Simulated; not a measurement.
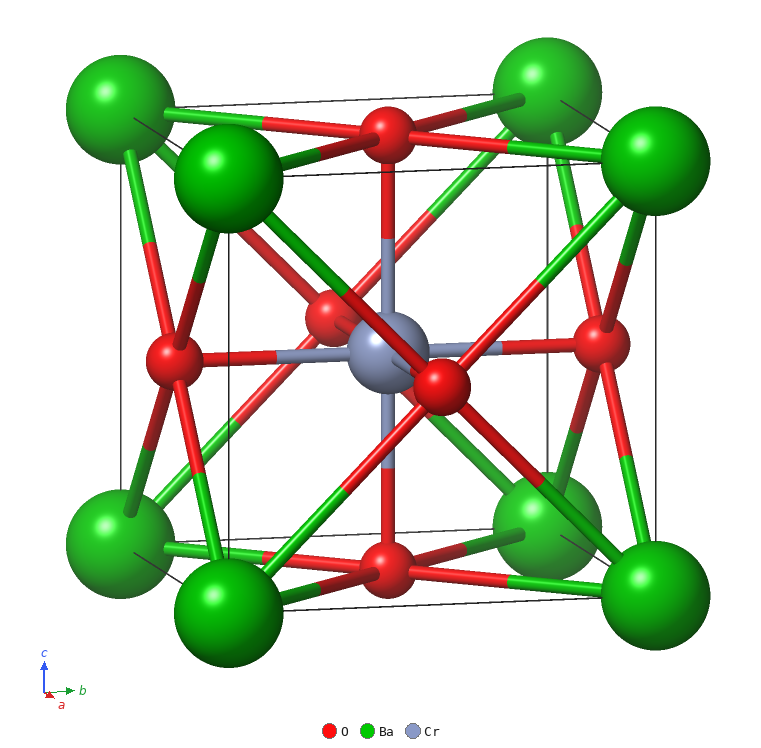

We look at a ball-and-stick model of the crystal slightly off an axis. The lines enclose the conventional unit cell; boundary atoms appear with their images. Cell: a = 4.05 Å, b = 4.05 Å, c = 4.05 Å, α = 90.00°, β = 90.00°, γ = 90.00°.

Where the cell comes from: a generated cell, made by putting these elements into a known structure type (the compound may or may not exist in this form). No relaxation was applied. The program was used for an electronic-structure calculation on it.

**Give a description of the structure.**

The material is BaCrO$_{3}$. The lattice is primitive cubic and the space group Pm-3m (No. 221). In terms of structure types, this is cubic perovskite. Counting shared atoms by their share gives 1 Ba, 1 Cr, 3 O, or 5 atoms. Around each O lie four Ba and two Cr in a distorted octahedral arrangement (about 2.9 Å to Ba, 2.0 Å to Cr). The neighbours of Ba are twelve O in a cuboctahedral arrangement at about 2.9 Å. The neighbours of Cr are six O in an octahedral arrangement at about 2.0 Å. The bonds build a three-dimensional framework.

The calculation used DFT, PAW plane waves, PBE+U, with E_cut = 420 eV, k-points about 0.26 Å⁻¹ apart, Fermi-Dirac smearing of 0.1 eV, U_eff = 2.03 eV on Cr d, collinear spins.

**Which atoms carry magnetic moments in this run, and how do they order?**

The state reached is ferromagnetic. Sizes: Cr 2.0 μB; net moment 4.0 μB in the run's cell of 10 atoms.

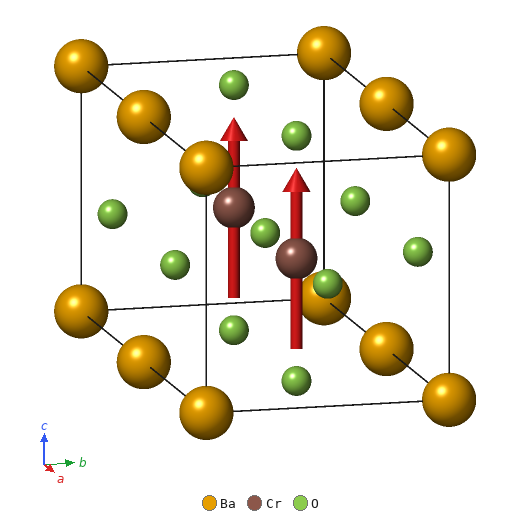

Site moments above 0.25 μB as arrows, small induced ones on non-metal atoms left out (red along the largest or up, blue against, purple across). The run's cell of 10 atoms is drawn, so axes and origin can differ from the first picture.

**What is the electronic character?**

No gap: in this calculation bands cross the Fermi level.

**List the Bader charges.**

Ba +1.56 e; Cr +1.91 e; O -1.16 e.

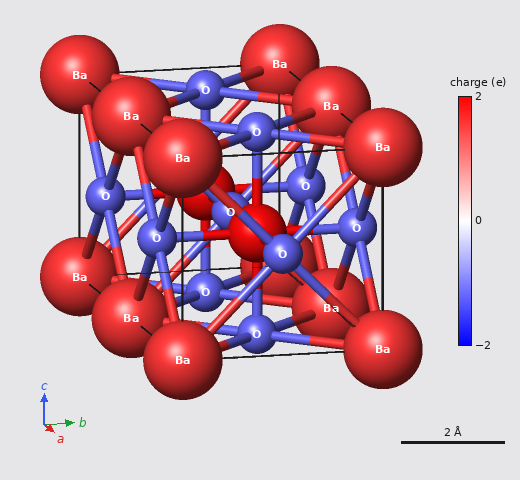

The atoms coloured by those charges. The run's cell of 10 atoms is drawn, so axes and origin can differ from the first picture.

**Is this the optimised geometry for these settings?**

No. All forces vanish to within 0.01 eV/Å. The pressure is -9.2 GPa, so the cell would contract.

Run time: the run behind this (10 atoms in its input) needed 55 s (wall time) on 2 threads (processor not recorded). The program was a development build.
